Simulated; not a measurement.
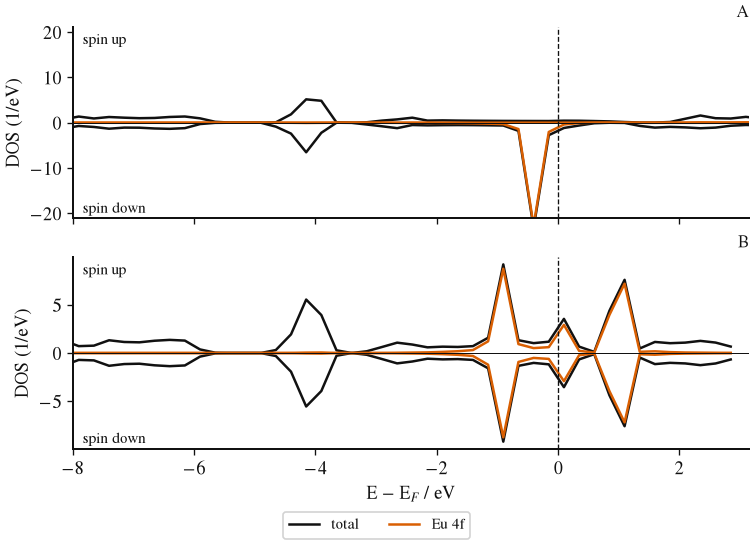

Spin-resolved densities of states of EuH$_{3}$Pd, space group P1, 5 atoms in the cell, a distorted cell, in two magnetic states on the same cell (spin down negative; each from its own Fermi level; a run without spin polarisation is drawn as two equal halves). DFT with r2SCAN, PAW plane waves, spin-polarised, 5×5×5 k mesh, Gaussian smearing of 0.031 eV.

Q: Which panel is which state: ferromagnetic and non-magnetic?

A: A is ferromagnetic (net moment 7.1 μB, local moments 7.1 μB in all, metal); B is non-magnetic (metal). Unequal spin channels mark a net moment; equal ones mean that moments cancel or are absent.

Q: Which of these states is lowest in energy?

A: The ferromagnetic one; the non-magnetic state lies 1484 meV an atom higher. Other orders weren't compared here.

The atoms aren't at rest in this cell (largest force 1.6 eV/Å), so the relaxed material can differ. Spin-orbit coupling is left out, which matters for Eu.

Run times: of two timed runs behind this (inputs of 5 atoms), the shorter took 49 s of wall time and the longer 65 s, on one thread (processor not recorded). The program was a development build.
